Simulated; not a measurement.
HfSiO4

The calculation's input:

```
crystal:
  lattice:
    - [3.1788135854, 0.008619902, 0.0015740332]
    - [0.0172398039, 6.3848602327, -0.0010741415]
    - [0.0030051714, -0.0010253847, 6.0364345966]
  atoms:
    - { symbol: Hf, position: [-0.0232128773, -0.0231540538, -0.0229393833] }
    - { symbol: Si, position: [0.5226986137, 0.2577700542, 0.5005340602] }
    - { symbol: O, position: [0.4937949266, 0.2486998879, 0.8258648142] }
    - { symbol: O, position: [0.5010250422, 0.2356354409, 0.2036567786] }
    - { symbol: O, position: [0.5006431773, -0.002959824, 0.4697456107] }
    - { symbol: O, position: [0.0233000509, 0.2292453534, 0.4891506066] }
    - { symbol: Hf, position: [0.046964877, 0.5047554616, 0.0039348166] }
    - { symbol: Si, position: [0.4679517885, 0.7758695843, 0.5124820263] }
    - { symbol: O, position: [0.475785756, 0.7182940025, 0.8152988163] }
    - { symbol: O, position: [0.5459714209, 0.7263435605, 0.17649143] }
    - { symbol: O, position: [0.5167565515, 0.5398807031, 0.4839477626] }
    - { symbol: O, position: [0.0231575728, 0.7593291564, 0.495959502] }
kpoints:
  mp_grid: { grid: [6, 4, 4] }
hamiltonian:
  xc: pbesol
scf:
  occupations: { method: fermi_dirac, width: 0.05 }
relax:
  f_tol: 0.01
  cell: {}
  max_steps: 120
output:
  write_density: true
  write_potential: true
  elf: true
  volumetric_format: npy
```

Below, planes, directions and counts refer to the conventional cell (a = 9.85 Å, b = 3.56 Å, c = 6.74 Å, α = 90.00°, β = 97.34°, γ = 90.00°).

The fields are those of the relaxed geometry.

Space group Cm (the run itself found P1); a cell that goes back to a database of computed crystals (as listed there, or changed since), not necessarily the ambient phase; started from the RbAlF4-123 prototype, which need not be the ambient phase; changed on purpose from its base cell (shaken).

All numbers below come from an electronic-structure code, DFT, PBEsol, plane waves, PAW.

### Predict the valence pseudo-density and electron localisation function between the atoms.

Si–O (1.78 Å): ρ at the midpoint is about 0.87 e/Å³; the ELF peaks at about 0.85 between the atoms.

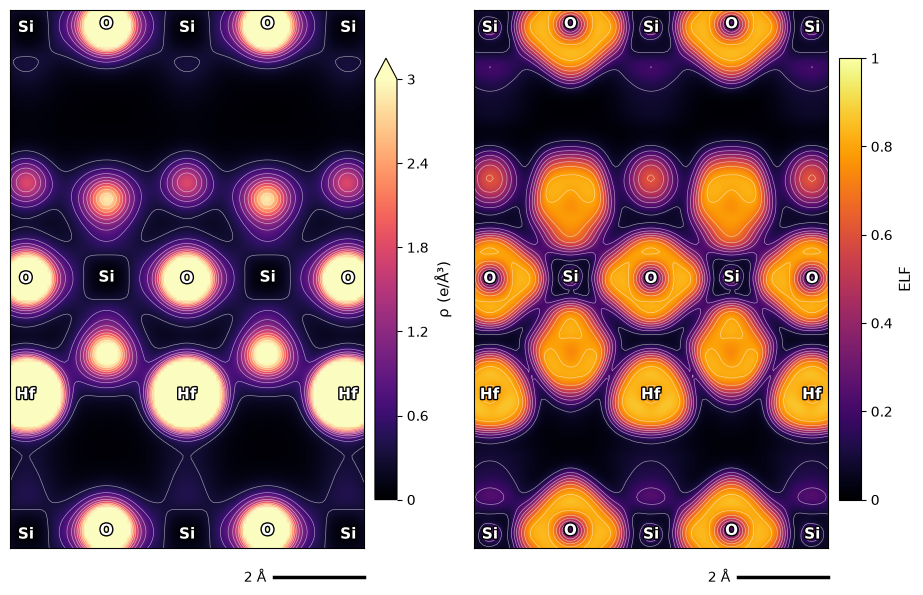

Computed valence pseudo-density and electron localisation function on the (101̄) plane of the conventional cell, in this order. Atoms just off the plane (O, 0.4 Å away and Hf, 0.8 Å away) can leave unmarked features too.

The PBEsol relaxation behind this (12 atoms in its input) took 4 min of wall time on one NVIDIA H100 GPU, with 2 threads of AMD EPYC 7R13 (Zen 3). The host was shared with other jobs. The program was a development build.
